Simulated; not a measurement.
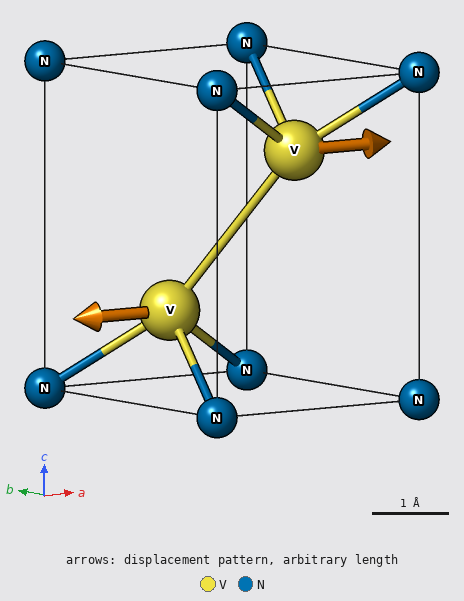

One vibrational mode of crystalline V2N (a generated structure) at the zone centre. The orange arrows are the displacements of the atoms (eigenvector over the root of the mass), of arbitrary overall length and sign. A ball-and-stick model of the cell of the calculation, seen from a free direction.

All numbers below come from DFT PBE, scalar-relativistic, plane waves, PAW.

The input:
```yaml
crystal:
  lattice:
    - [2.8805273307, 0.0, 0.0]
    - [-1.4402636654, 2.4946098446, 0.0]
    - [0.0, 0.0, 4.4322362312]
  atoms:
    - { symbol: V, position: [0.3333333333, 0.6666666667, 0.2496957029] }
    - { symbol: V, position: [0.6666666667, 0.3333333333, 0.7503042971] }
    - { symbol: "N", position: [0.0, 0.0, 0.0] }
basis:
  ecutwfc: 420
kpoints:
  mp_grid: { grid: [18, 18, 10] }
hamiltonian:
  xc: pbe
scf:
  occupations: { method: fermi_dirac, width: 0.15 }
output:
  eigenvalues: true
phonons:
  method: dfpt
  eigenvectors: true
```

Launched with:
```bash
dft run input.yaml --threads 1 --pin off --max-ram 2560MiB --backend cpu --events-out ev --progress --plain --runs-dir out
```

The frequencies depend somewhat on the k-mesh and the smearing.

> What mode is this, and where does it lie in the spectrum?

This is the E_g mode (doubly degenerate; one member of the set is drawn) at 26.4 meV, the lowest optical level, Raman-active by symmetry. The N atoms stay at rest; atoms of one kind move against one another, with no net shift of their sublattice.

Time and hardware: the PBE phonon run behind this took 13 min (wall time) on one thread of Intel Xeon at 2.5 GHz (Skylake/Cascade Lake), with a peak memory of 1.7 GiB. The host was shared, and the program was a development build.
